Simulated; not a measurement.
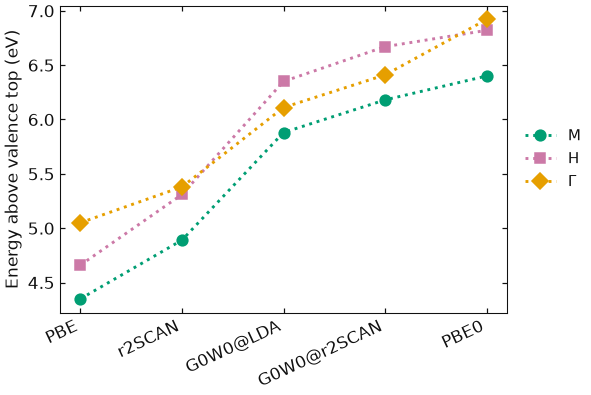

Lowest conduction level at each named k point, counted from the valence-band top at H, by several methods on one cell of layered hexagonal BN, space group P6_3/mmc, 4 atoms in the cell, relaxed with r2SCAN; a = 2.501 Å, c = 6.893 Å (hexagonal axes). All runs are without spin-orbit coupling and carry no moments. The cell is at 4 GPa in PBE.

How do the methods rank at M?

From low to high: PBE 4.35, r2SCAN 4.89, G0W0@LDA 5.88, G0W0@r2SCAN 6.18, PBE0 6.40 eV.

Do the methods agree on which of these conduction levels is lowest?

Yes: all put it at M.

| method | program | M (eV) | H (eV) | Γ (eV) |
| --- | --- | --- | --- | --- |
| PBE | unnamed code | 4.35 | 4.66 | 5.05 |
| r2SCAN | unnamed code | 4.89 | 5.31 | 5.38 |
| G0W0@LDA | unnamed code | 5.88 | 6.35 | 6.11 |
| G0W0@r2SCAN | unnamed code | 6.18 | 6.67 | 6.41 |
| PBE0 | unnamed code | 6.40 | 6.82 | 6.92 |

Settings. PBE: built-in PAW set, 12×12×4 k mesh, 420 eV cutoff, Fermi-Dirac smearing of 0.02 eV. r2SCAN: built-in PAW set, 12×12×4 k mesh, 500 eV cutoff, fixed occupations. G0W0@LDA: LDA, built-in PAW set, 6×6×2 k mesh, 420 eV cutoff, fixed occupations, G0W0 with empty bands 140, screening cutoff 140 eV and frequency treatment contour deformation. G0W0@r2SCAN: r2SCAN, built-in PAW set, 6×6×2 k mesh, 500 eV cutoff, fixed occupations, G0W0 with empty bands 140, screening cutoff 140 eV and frequency treatment contour deformation. PBE0: built-in PAW set, 9×9×4 k mesh, 420 eV cutoff, fixed occupations.

These are five of the 11 methods that were run on this cell. r2SCAN, G0W0@LDA, G0W0@r2SCAN and PBE0: the PAW data sets were made with another functional. LDA, GGA and most meta-GGA functionals understate gaps. G0W0@LDA and G0W0@r2SCAN: the k mesh is coarse, so the values aren't converged. The GW values are at finite bands, cutoffs and mesh, short of the basis limit.

Run times: 5 timed runs behind this (inputs of 4 atoms) took 5.4 s to 4.7 min of wall time each (median 15 s), on 2 threads of Arm Neoverse V1 or Intel Xeon at 2.5 GHz (Skylake/Cascade Lake). For example: PBE band structure, 5.4 s; r2SCAN single point, 8.5 s; PBE0 single point, 4.7 min. Launch command of the longest: `dft run input.yaml --threads 2 --pin off --max-ram 2211MiB --backend cpu --events-out ev --progress --plain --runs-dir out`. This isn't a like-for-like benchmark. The hosts were shared with other jobs. The program was a development build.
